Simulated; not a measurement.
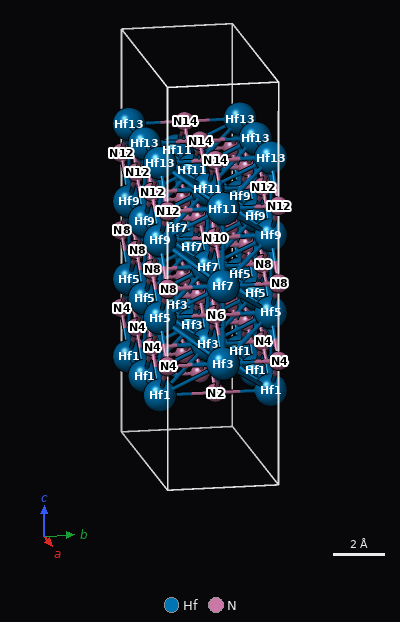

Fig. 1: The structure (ball-and-stick view of the 3 × 1 repeat of the cell, with the vacuum cut short, seen slightly off an axis; atoms are numbered from 1 in the order of the input).

# HfN: a changed input and its effect

System: HfN (slab, 14 atoms in the cell).
Method of the first run: DFT PBEsol, scalar-relativistic, plane waves, PAW, no spin polarisation.

Text and figures count atoms from 1; the logs count them from 0 in places.

The input, the first run:
```yaml
crystal:
  lattice:
    - [3.1830776068, 0.0, 0.0]
    - [0.0, 4.5015515216, 0.0]
    - [0.0, 0.0, 24.5492328204]
  atoms:
    - { symbol: Hf, position: [0.5, 0.0, 0.3055085287] }
    - { symbol: "N", position: [0.5, 0.5, 0.3055085287] }
    - { symbol: Hf, position: [0.0, 0.5, 0.3703390191] }
    - { symbol: "N", position: [0.0, 0.0, 0.3703390191] }
    - { symbol: Hf, position: [0.5, 0.0, 0.4351695096] }
    - { symbol: "N", position: [0.5, 0.5, 0.4351695096] }
    - { symbol: Hf, position: [0.0, 0.5, 0.5] }
    - { symbol: "N", position: [0.0, 0.0, 0.5] }
    - { symbol: Hf, position: [0.5, 0.0, 0.5648304904] }
    - { symbol: "N", position: [0.5, 0.5, 0.5648304904] }
    - { symbol: Hf, position: [0.0, 0.5, 0.6296609809] }
    - { symbol: "N", position: [0.0, 0.0, 0.6296609809] }
    - { symbol: Hf, position: [0.5, 0.0, 0.6944914713] }
    - { symbol: "N", position: [0.5, 0.5, 0.6944914713] }
basis:
  ecutwfc: 420
kpoints:
  mp_grid: { grid: [11, 8, 1] }
hamiltonian:
  xc: pbesol
scf:
  occupations: { method: gaussian, width: 0.1 }
  max_iter: 74
output:
  forces: true
  stress: true
  eigenvalues: true
efield:
  axis: 3
  dipole_correction: true
  ramp_width: 0.04
  amplitude: 4.0
```

Command:
```bash
dft run input.yaml --threads 2 --pin off --max-ram 4096MiB --backend cpu --events-out ev --progress --plain --runs-dir out
```

Hardware: 2 threads of Intel Xeon (Granite Rapids), 64 GiB of memory available, shared host.

Output, shortened to warnings, some set-up lines, iterations and results (the first run):
```
WARN: efield: at this solve's end the planar-averaged density reaches 5.85e-3 e/Å³ inside the ramp window [0.9393, 0.1569] (bound 1e-5 e/Å³); the window's nearer edge stands 3.65 Å from this solve's nearest atom along the axis. Its free energy, forces, stress, dipole, levels and responses can be off, and this figure does not tell by how much. The cell may have no vacuum along `efield.axis`. A …
Basis set: ecut = 420 eV, 6855 PW (Γ), exchange–correlation on 48×64×360 points (8 copies of the dense FFT grid, shifted against one another)
Symmetry: 4 space group operations
k-points: 30 of 88
Initial density: superposition of atomic densities (neutral atoms: chi_scale 0, normalization atom, screened)
[...]
SCF iter   1: F=—  HF=-111884.141466 eV  |F-HF|=—  |Δ(HF+E_count)|=         —  Δρ=1.05e-1  dr2=1.18e2  ethr=3.10e-3  p=4.468 e·Å  D=2.30e0 V/Å  ΔV_dip=-56.42 eV  …
SCF iter   2: F=—  HF=-111990.033985 eV  |F-HF|=—  |Δ(HF+E_count)|=    1.06e2  Δρ=2.33e-1  dr2=4.81e3  ethr=3.10e-3  p=3.060 e·Å  D=1.57e0 V/Å  ΔV_dip=-38.65 eV  …
SCF iter   3: F=—  HF=-111873.401328 eV  |F-HF|=—  |Δ(HF+E_count)|=    1.17e2  Δρ=6.39e-2  dr2=6.81e1  ethr=3.10e-3  p=4.471 e·Å  D=2.30e0 V/Å  ΔV_dip=-56.47 eV  …
SCF iter   4: F=—  HF=-111866.648239 eV  |F-HF|=—  |Δ(HF+E_count)|=    6.75e0  Δρ=1.63e-2  dr2=7.40e0  ethr=3.10e-3  p=4.734 e·Å  D=2.44e0 V/Å  ΔV_dip=-59.78 eV  …
SCF iter   5: F=—  HF=-111865.467286 eV  |F-HF|=—  |Δ(HF+E_count)|=    1.18e0  Δρ=6.56e-3  dr2=2.11e0  ethr=3.10e-3  p=4.557 e·Å  D=2.34e0 V/Å  ΔV_dip=-57.55 eV  …
[... 7 lines ...]
SCF iter  13: F=—  HF=-111864.907928 eV  |F-HF|=—  |Δ(HF+E_count)|=   2.46e-5  Δρ=4.18e-5  dr2=1.53e-5  ethr=5.34e-8  p=4.374 e·Å  D=2.25e0 V/Å  ΔV_dip=-55.23 eV  …
SCF iter  14: F=—  HF=-111864.908051 eV  |F-HF|=—  |Δ(HF+E_count)|=   1.23e-4  Δρ=2.11e-5  dr2=4.38e-6  ethr=7.07e-9  p=4.374 e·Å  D=2.25e0 V/Å  ΔV_dip=-55.23 eV  …
SCF iter  15: F=—  HF=-111864.908052 eV  |F-HF|=—  |Δ(HF+E_count)|=   3.83e-7  Δρ=8.00e-6  dr2=4.81e-7  ethr=2.02e-9  p=4.374 e·Å  D=2.25e0 V/Å  ΔV_dip=-55.24 eV  …
SCF iter  16: F=-111864.908052 eV  HF=-111864.908052 eV  |F-HF|=7.99e-8  |Δ(HF+E_count)|=   1.67e-7  Δρ=3.08e-6  dr2=3.79e-8  ethr=4.61e-11  p=4.374 e·Å  D=2.25e0 V/Å  …
SCF 1 converged in 16 iterations: F = -111864.908052 eV  dr2 = 3.79e-8
SCF converged after 16 iterations
Free energy (F): -111864.908052 eV
Harris-Foulkes:  -111864.908052 eV  (|F-HF|=7.99e-8)
Internal energy: -111864.876253 eV  (E = F + TS)
E sigma→0 (E₀):  -111864.892152 eV
Entropy (-TS):   -0.031799 eV (-2.271 meV/atom)
Fermi energy:    7.573432 eV
Dipole field:    D = 2.250151 V/Å  (p = 4.374187 e·Å, saw-weighted, corrected)
Work function:   not extracted (applied field tilts the vacuum); planar V_es + V_field profile in the machine report
Levels:          The Fermi level and band energies are counted from a zero that moves with the ramp; work functions are not
Vacuum region:   at the solve's end the planar-averaged density reaches 5.85e-3 e/Å³ inside the ramp window [0.9393, 0.1569] (bound 1e-5 e/Å³)
--- Per-component energies (eV) ---
  E_band       = -2202.690368
  E_kinetic    = 3876.299510
  E_local      = -399323.743993  (includes V_loc(G=0)·N_el)
  E_nonlocal   = -8349.471290
  E_hartree    = 197093.194238
  E_xc         = -2502.623838
  E_vxc        = -2397.530975  (∫ρ·V_xc dr)
  E_paw        = -48503.823131  (= ΣΔE_a)
  E_vpaw       = 9812.993382  (= ΣTr[D̂ρ^β])
  E_aug_tail   = 0.000640  (compensation charges beyond the density's cutoff)
  E_efield     = -12.575457  (sawtooth field / dipole correction)
  E_vefield    = -7.654168  (∫n·V_field dr)
  E_ewald      = 145848.912735
  E_core_change = 8.954333  (= ΣΔE_core)
  E_smearing   = -0.031799  (= −TS)
  E_closure    = -0.000000  (closes the sum)
  Σ components = -111864.908052   (vs F -111864.908052, Δ=0.00e0)
--- Forces (eV/Å), atoms counted from 1 ---
  atom   1  Hf     0.00000000     0.00000000     0.41419020
  atom   2  N      0.00000000     0.00000000     1.30268617
  atom   3  Hf     0.00000000     0.00000000    -1.47150963
  atom   4  N      0.00000000     0.00000000    -0.60245402
  atom   5  Hf     0.00000000     0.00000000    -0.52726159
  atom   6  N      0.00000000     0.00000000     0.22486216
  atom   7  Hf     0.00000000     0.00000000    -0.02892484
  atom   8  N      0.00000000     0.00000000     0.06184054
  atom   9  Hf     0.00000000     0.00000000     0.47434676
  atom  10  N      0.00000000     0.00000000    -0.16426224
  atom  11  Hf     0.00000000     0.00000000     1.60028177
  atom  12  N      0.00000000     0.00000000     0.76359636
  atom  13  Hf     0.00000000     0.00000000    -0.07494794
  atom  14  N      0.00000000     0.00000000    -1.59276770
  max |Σ_I F_I| component: 3.80e-1 eV/Å
--- Stress (GPa, compression-positive) ---
        2.961556       0.000000       0.000000
        0.000000      -2.923988       0.000000
        0.000000       0.000000       0.867049
  P = ⅓ Tr σ = 0.3015 GPa (3.015 kbar)
```

For the second run the input was changed thus:
```diff
-  ecutwfc: 420
+  ecutwfc: 200
-  max_iter: 74
-  amplitude: 4.0
```

Predict how the results change.

The free energy of the second run is 5045.7 meV per atom higher, which comes mainly from the change of cutoff or grids; a solver setting shouldn't move a converged energy. The largest force goes from 1.600 to 1.507 eV/Å. More plane waves can only lower the energy of a fixed Hamiltonian, so the higher cutoff gives the lower value. The SCF takes 10 iterations against 16. The plane waves at Γ go from 6855 to 2253. On the same kind of shared host the second run took about 0.15 times as long.

Output, shortened to warnings, some set-up lines, iterations and results (the second run):
```
Warning: basis.ecutwfc = 200 eV is below the records' recommended 420 eV, and the density's cutoff is lower with it unless basis.ecutrho_ratio is high enough to keep the records' density cutoff: compare with a run at a higher cutoff
WARN: efield: at this solve's end the planar-averaged density reaches 5.51e-5 e/Å³ inside the ramp window [0.9393, 0.0607] (bound 1e-5 e/Å³), and 4.91e-5 e/Å³ on another of its planes; the window's nearer edge stands 6.01 Å from this solve's nearest atom along the axis. Its work functions, free energy, forces, stress, dipole, levels and responses can be off, and this figure does not tell by how …
Basis set: ecut = 200 eV, 2253 PW (Γ), exchange–correlation on 30×48×240 points (8 copies of the dense FFT grid, shifted against one another)
Symmetry: 4 space group operations
k-points: 30 of 88
Initial density: superposition of atomic densities (neutral atoms: chi_scale 0, normalization atom), corrected by the library's trained network
[...]
SCF iter   1: F=—  HF=-111807.022184 eV  |F-HF|=—  |Δ(HF+E_count)|=         —  Δρ=6.46e-2  dr2=1.10e1  ethr=1.77e-3  p=0.000 e·Å  D=3.46e-13 V/Å  ΔV_dip=-0.00 eV  …
SCF iter   2: F=—  HF=-111797.324729 eV  |F-HF|=—  |Δ(HF+E_count)|=    9.70e0  Δρ=4.96e-2  dr2=7.12e0  ethr=1.77e-3  p=0.000 e·Å  D=1.02e-5 V/Å  ΔV_dip=-0.00 eV  …
SCF iter   3: F=—  HF=-111794.292872 eV  |F-HF|=—  |Δ(HF+E_count)|=    3.03e0  Δρ=4.59e-3  dr2=7.22e-2  ethr=1.77e-3  p=0.000 e·Å  D=5.80e-6 V/Å  ΔV_dip=-0.00 eV  …
SCF iter   4: F=—  HF=-111794.274328 eV  |F-HF|=—  |Δ(HF+E_count)|=   1.85e-2  Δρ=2.29e-3  dr2=2.12e-2  ethr=3.33e-5  p=0.000 e·Å  D=4.63e-6 V/Å  ΔV_dip=-0.00 eV  …
SCF iter   5: F=—  HF=-111794.270098 eV  |F-HF|=—  |Δ(HF+E_count)|=   4.23e-3  Δρ=3.96e-4  dr2=1.14e-3  ethr=9.77e-6  p=0.000 e·Å  D=3.43e-6 V/Å  ΔV_dip=-0.00 eV  …
SCF iter   6: F=—  HF=-111794.270091 eV  |F-HF|=—  |Δ(HF+E_count)|=   7.04e-6  Δρ=1.46e-4  dr2=1.40e-4  ethr=5.28e-7  p=0.000 e·Å  D=2.06e-6 V/Å  ΔV_dip=-0.00 eV  …
SCF iter   7: F=—  HF=-111794.270214 eV  |F-HF|=—  |Δ(HF+E_count)|=   1.24e-4  Δρ=6.88e-5  dr2=6.72e-5  ethr=6.45e-8  p=0.000 e·Å  D=7.99e-7 V/Å  ΔV_dip=-0.00 eV  …
SCF iter   8: F=—  HF=-111794.268240 eV  |F-HF|=—  |Δ(HF+E_count)|=   1.97e-3  Δρ=3.87e-5  dr2=6.33e-6  ethr=3.10e-8  p=0.000 e·Å  D=3.75e-7 V/Å  ΔV_dip=-0.00 eV  …
SCF iter   9: F=—  HF=-111794.268239 eV  |F-HF|=—  |Δ(HF+E_count)|=   3.71e-7  Δρ=8.12e-6  dr2=2.39e-7  ethr=2.92e-9  p=0.000 e·Å  D=1.30e-7 V/Å  ΔV_dip=-0.00 eV  …
SCF iter  10: F=-111794.268239 eV  HF=-111794.268239 eV  |F-HF|=7.31e-9  |Δ(HF+E_count)|=   1.52e-8  Δρ=3.04e-6  dr2=2.87e-8  ethr=4.61e-11  p=0.000 e·Å  D=5.11e-8 V/Å  …
SCF 1 converged in 10 iterations: F = -111794.268239 eV  dr2 = 2.87e-8
SCF converged after 10 iterations
Free energy (F): -111794.268239 eV
Harris-Foulkes:  -111794.268239 eV  (|F-HF|=7.31e-9)
Internal energy: -111794.237293 eV  (E = F + TS)
E sigma→0 (E₀):  -111794.252766 eV
Entropy (-TS):   -0.030947 eV (-2.210 meV/atom)
Fermi energy:    8.688629 eV
Dipole field:    D = 0.000003 V/Å  (p = 0.000006 e·Å, saw-weighted, corrected)
Work function:   Φ+ = 3.9585 eV (in doubt: plateau slope 1.5e-2 eV/Å)   Φ− = 3.9609 eV (in doubt: plateau slope 1.3e-2 eV/Å)
Levels:          The Fermi level and band energies are counted from a zero that moves with the ramp; work functions are not
Vacuum region:   at the solve's end the planar-averaged density reaches 5.51e-5 e/Å³ inside the ramp window [0.9393, 0.0607] (bound 1e-5 e/Å³), and 4.91e-5 e/Å³ on another of its planes
--- Per-component energies (eV) ---
  E_band       = -2609.560950
  E_kinetic    = 4006.372549
  E_local      = -399500.893017  (includes V_loc(G=0)·N_el)
  E_nonlocal   = -7902.123327
  E_hartree    = 197298.911616
  E_xc         = -2534.186204
  E_vxc        = -2438.716225  (∫ρ·V_xc dr)
  E_paw        = -49020.204515  (= ΣΔE_a)
  E_vpaw       = 8627.992366  (= ΣTr[D̂ρ^β])
  E_aug_tail   = 0.018537  (compensation charges beyond the density's cutoff)
  E_efield     = 0.000000  (sawtooth field / dipole correction)
  E_vefield    = 0.000000  (∫n·V_field dr)
  E_ewald      = 145848.912735
  E_core_change = 8.954333  (= ΣΔE_core)
  E_smearing   = -0.030947  (= −TS)
  E_closure    = 0.000000  (closes the sum)
  Σ components = -111794.268239   (vs F -111794.268239, Δ=0.00e0)
--- Forces (eV/Å), atoms counted from 1 ---
  atom   1  Hf     0.00000000     0.00000000     1.10787773
  atom   2  N      0.00000000     0.00000000     1.16660482
  atom   3  Hf     0.00000000     0.00000000    -1.50666159
  atom   4  N      0.00000000     0.00000000    -0.75478694
  atom   5  Hf     0.00000000     0.00000000    -0.43598585
  atom   6  N      0.00000000     0.00000000     0.26143827
  atom   7  Hf     0.00000000     0.00000000     0.00000022
  atom   8  N      0.00000000     0.00000000    -0.00000027
  atom   9  Hf     0.00000000     0.00000000     0.43598531
  atom  10  N      0.00000000     0.00000000    -0.26143797
  atom  11  Hf     0.00000000     0.00000000     1.50666105
  atom  12  N      0.00000000     0.00000000     0.75478592
  atom  13  Hf     0.00000000     0.00000000    -1.10787690
  atom  14  N      0.00000000     0.00000000    -1.16660552
  max |Σ_I F_I| component: 1.70e-6 eV/Å
--- Stress (GPa, compression-positive) ---
       -2.644035       0.000000       0.000000
        0.000000      -7.313451       0.000000
        0.000000       0.000000      -3.197758
  P = ⅓ Tr σ = -4.3851 GPa (-43.851 kbar)
```

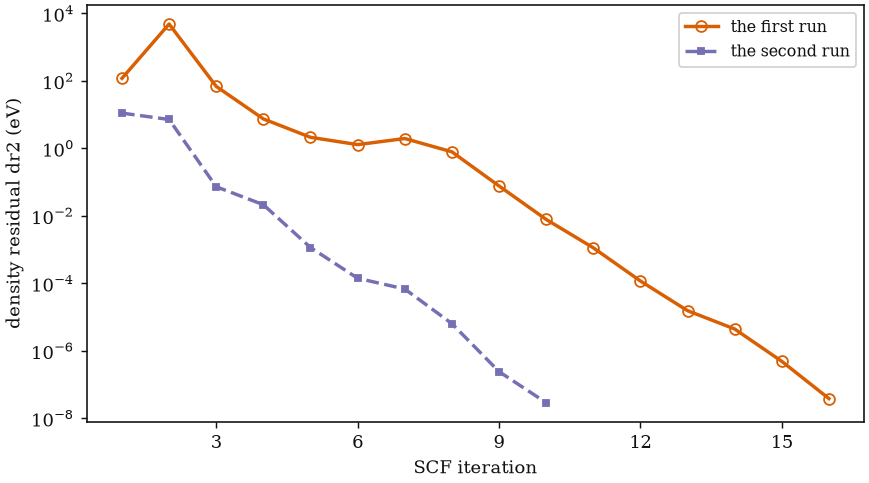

Fig. 2: Convergence of the two runs: density residual dr2 against the SCF iteration. The first run takes 16 iterations in all, and the second run takes 10.

The two runs side by side:

```tsv
quantity	the first run	the second run
outcome	converged	converged
free energy per atom (eV)	−7990.3506	−7985.3049
energy per atom, smearing taken to zero (eV)	−7990.3494	−7985.3038
gap on the mesh (eV)	0.00	0.00
largest force (eV/Å)	1.600	1.507
SCF iterations	16	10
irreducible k-points	30	30
plane waves at Γ	6855	2253
work function (eV)	–	3.96
wall time (shared host)	1.8 min	17 s
```

For both runs: Spin–orbit coupling is left out, which matters for Hf. The cell holds an odd number of electrons but the run has no spin polarisation. For the first run: Warnings: the density in the vacuum is higher than it should be, so vacuum levels may be off. For the second run: Warnings: the cutoff is below the recommended one; the density in the vacuum is higher than it should be, so vacuum levels may be off.
